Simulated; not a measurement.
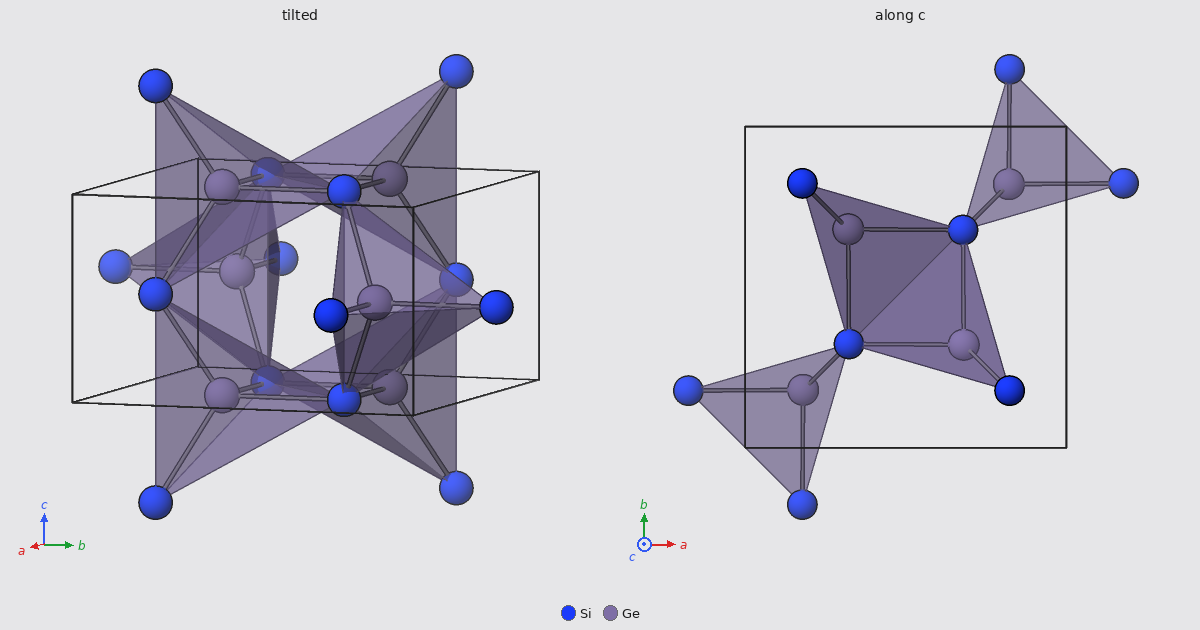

An orthographic polyhedral view of the structure, slightly off an axis and along the c axis. The wireframe shows the conventional unit cell. Some neighbours outside the box are added. Cell: a = 6.85 Å, b = 6.85 Å, c = 3.95 Å, α = 90.00°, β = 90.00°, γ = 90.00°.

The initial geometry was a structure type filled with these elements by a generator (whether the compound takes this form wasn't checked). Earlier steps of the study may have refined or changed the cell and positions. It was run through an electronic-structure code as a DFT input.

Q: What structure is drawn here?

A: The formula is SiGe. It belongs to space group P4_2/mnm (No. 136) and has a primitive tetragonal lattice. It has 8 atoms to the cell (4 Si, 4 Ge). The polyhedra are GeSi4 tetrahedra; they share corners and edges. Each Si atom is coordinated by four Ge in a distorted tetrahedral arrangement at about 2.4 Å. The coordination shell of Ge holds four Si in a distorted tetrahedral arrangement at about 2.4 Å. The bonds build a three-dimensional framework.

The calculation used DFT PBE, scalar-relativistic, plane waves, PAW, with a basis cut at 420 eV, a 6×6×10 grid in reciprocal space, Gaussian smearing of 0.1 eV, no spin polarisation.

Q: Is it conducting or gapped at this level?

A: A semiconductor at this level, with a gap of 0.02 eV, indirect.

Q: How charged are the atoms, by the Bader scheme?

A: Si +0.22 e; Ge -0.22 e.

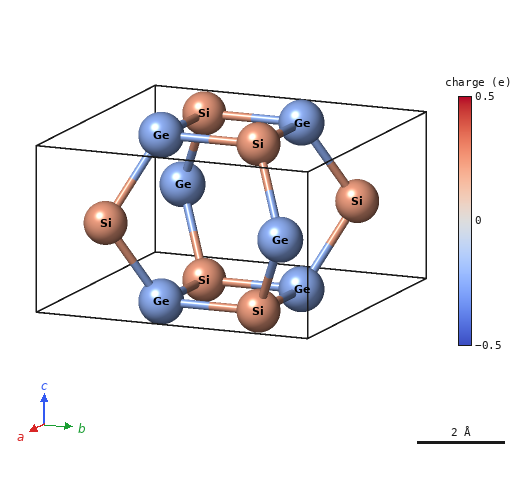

The atoms coloured by those charges. The run's cell of 8 atoms is drawn.

Q: Has the structure come to rest?

A: Yes. The largest force is 0.01 eV/Å. The pressure is 0.0 GPa, close to zero.

Timing: the PBE single point behind this (8 atoms in its input) took 4.1 min (wall time) on one thread of Arm Neoverse V1, with a peak memory of 0.98 GiB. Launch command: `dft run input.yaml --threads 1 --pin off --max-ram 2560MiB --backend cpu --events-out ev --progress --plain --runs-dir out`. The host was shared, and the program was a development build.
